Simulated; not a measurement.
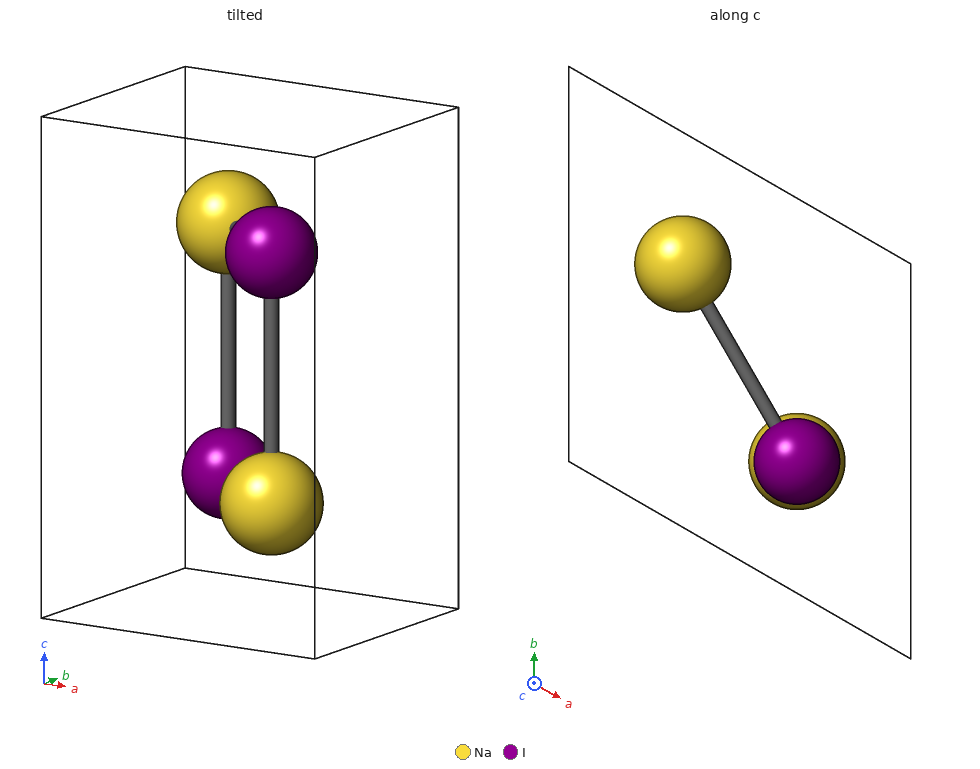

The structure above is drawn in ball-and-stick style and viewed slightly off an axis and along the c axis. The conventional unit cell is drawn as a box.

NaI, space group P6_3/mmc (No. 194), a = 5.281 Å, b = 5.281 Å, c = 6.298 Å, α = 90.00°, β = 90.00°, γ = 120.00°. The cell started as a structure type filled with these elements by a generator (whether the compound takes this form wasn't checked). The cell was then strained or its atoms displaced on purpose. A calculation with the program used it as input.

This one geometry was computed with an electronic-structure code (DFT, plane waves, PAW) at three levels of theory: r2SCAN, HSE06 and PBE. It was relaxed with r2SCAN and then strained.

How does the band gap change with the level of theory?

PBE: a gap of 3.68 eV, direct; r2SCAN: a gap of 4.30 eV, direct; HSE06: a gap of 4.66 eV, direct.

Collect the results in a table.

| level | cutoff (eV) | k-mesh of the run's cell | gap (eV) | pressure (GPa) |
| --- | --- | --- | --- | --- |
| r2SCAN | 500 | 6×6×4 | 4.30 | 1.2 |
| HSE06 | 420 | 6×6×4 | 4.66 | 1.4 |
| PBE | 420 | 6×6×4 | 3.68 | 1.6 |

Gaps are taken on the k-mesh, the band path or extra points of each run.

Wall-clock times with 4 atoms in the input: PBE single point, 5 s; r2SCAN single point, 8.3 s; HSE06 single point, 4.5 min. They ran on 4 threads of AMD EPYC (Zen 3). This isn't a like-for-like benchmark. The hosts were shared, so the times are rough. The program was a development build.
